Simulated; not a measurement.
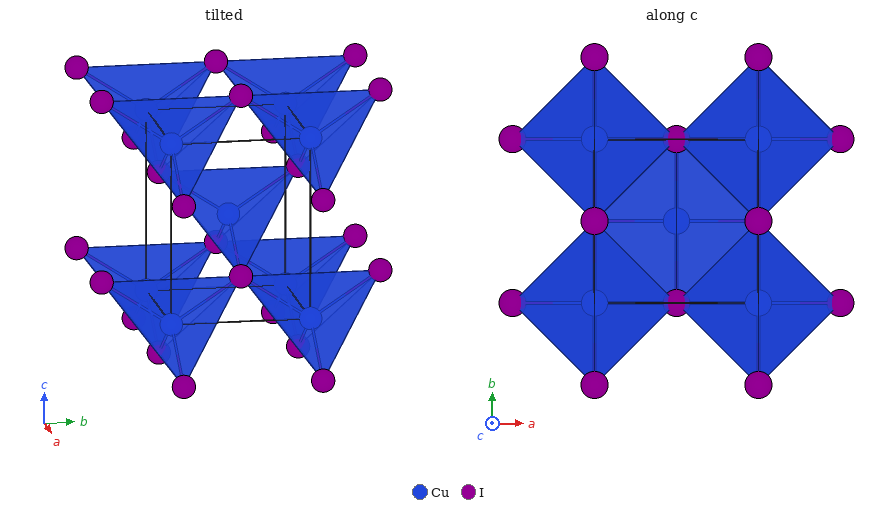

Structure drawing (polyhedral), viewed slightly off an axis and along the c axis. Thin lines show the conventional unit cell, with boundary atoms drawn in all their periodic places. A few atoms beyond the faces are included.

CuI, space group I-4m2 (No. 119), a = 4.387 Å, b = 4.387 Å, c = 5.775 Å, α = 90.00°, β = 90.00°, γ = 90.00°. The structure comes from a structure type filled with these elements by a generator (whether the compound takes this form wasn't checked). The cell was then strained or its atoms displaced on purpose. It was run through an electronic-structure code as a DFT input.

This one geometry was computed with an electronic-structure code (DFT, plane waves, PAW) at three levels of theory: HSE06, r2SCAN and PBE. It was relaxed with r2SCAN and then strained.

### How does the band gap change with the level of theory?

PBE: a gap of 1.06 eV, direct; r2SCAN: a gap of 1.56 eV, direct; HSE06: a gap of 2.56 eV, direct.

### Collect the results in a table.

| level | cutoff (eV) | k-mesh of the run's cell | gap (eV) | pressure (GPa) |
| --- | --- | --- | --- | --- |
| HSE06 | 420 | 6×6×6 | 2.56 | 0.6 |
| r2SCAN | 500 | 8×8×8 | 1.56 | -0.8 |
| PBE | 420 | 8×8×8 | 1.06 | 0.4 |

Gaps are taken on the k-mesh, the band path or extra points of each run.

Wall-clock times with 2 atoms in the input: PBE single point, 7.7 s; r2SCAN single point, 18 s; HSE06 single point, 4.1 min. They ran on 2 threads (processor not recorded). Launch command: `dft run input.yaml --threads 2 --pin off --max-ram 2211MiB --backend cpu --events-out ev --progress --plain --runs-dir out`. The times give a sense of scale, and aren't a controlled comparison. The program was a development build.
